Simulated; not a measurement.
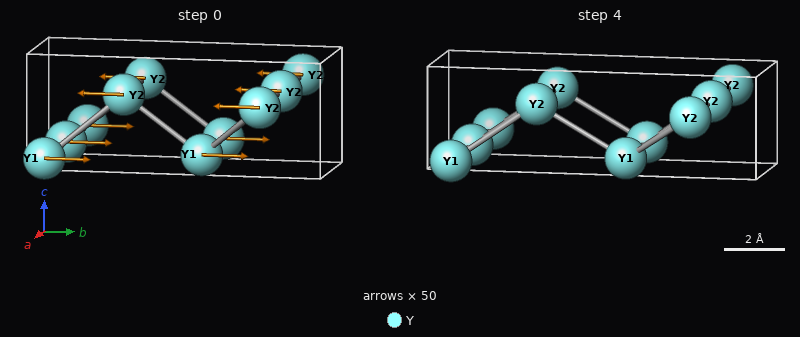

The structure of crystalline Y (built on the Ga_63 type) (coarse preliminary run) before (left) and after (right) a relaxation, at one scale. The orange arrows give the displacements (the part carried along by the change of the cell is left out), magnified 50 times.

Style: ball-and-stick. Shown: the conventional cell (2 times the calculation's cell), repeated 2 × 1 × 1 with one cell outlined, slightly off an axis. Lengths and directions refer to the drawn axes.

Case: Ga type (Cmcm, No. 63).

Level of theory: DFT PBE, scalar-relativistic, plane waves, PAW.

Input
```yaml
crystal:
  lattice:
    - [1.7814190205, -4.9941160817, 0.0]
    - [1.7814190205, 4.9941160817, 0.0]
    - [0.0, 0.0, 3.8945505483]
  atoms:
    - { symbol: "Y", position: [0.867, 0.133, 0.25] }
    - { symbol: "Y", position: [0.133, 0.867, 0.75] }
basis:
  ecutwfc: 420
kpoints:
  mp_grid: { grid: [6, 6, 4] }
hamiltonian:
  xc: pbe
scf:
  occupations: { method: gaussian, width: 0.1 }
  lower_state_search: "off"
output:
  forces: true
  stress: true
  eigenvalues: true
relax:
  adjacent_minimum: "off"
  f_tol: 0.04
  max_steps: 70
  cell: { stress_tol: 0.4 }
```

What changed between the two?

The energy falls by 106 meV per atom in 3 accepted moves (4 points after the start). The largest force component goes from 0.63 to 0.022 eV/Å. The pressure goes from −0.77 to 0.03 GPa. The SCF was repeated once at an unchanged geometry on a basis and grid sized afresh for the cell, which shifted the energy by less than 0.05 meV per atom at most. The largest moves relative to the cell, 0.032 Å, are those of Y1 and Y2. Y2 goes along −b. The drawn cell changes as follows: a 3.563 → 3.476 Å (−2.4 %), b 9.988 → 11.184 Å (+12.0 %), c 3.895 → 3.460 Å (−11.2 %); the volume changes by −3.0 %. Near-neighbour distances that change, for instance: Y1–Y1 3.895 → 3.460 Å, Y1–Y2 3.294 → 3.497 Å, Y1–Y1 (another image) 3.563 → 3.476 Å, Y1–Y2 (another image) 3.525 → 3.540 Å. The space group stays Cmcm (No. 63). The run took of the order of 6 core-seconds on a shared host.

Limits of the set-up: the k-point mesh may be coarse for a cell with partly filled bands.
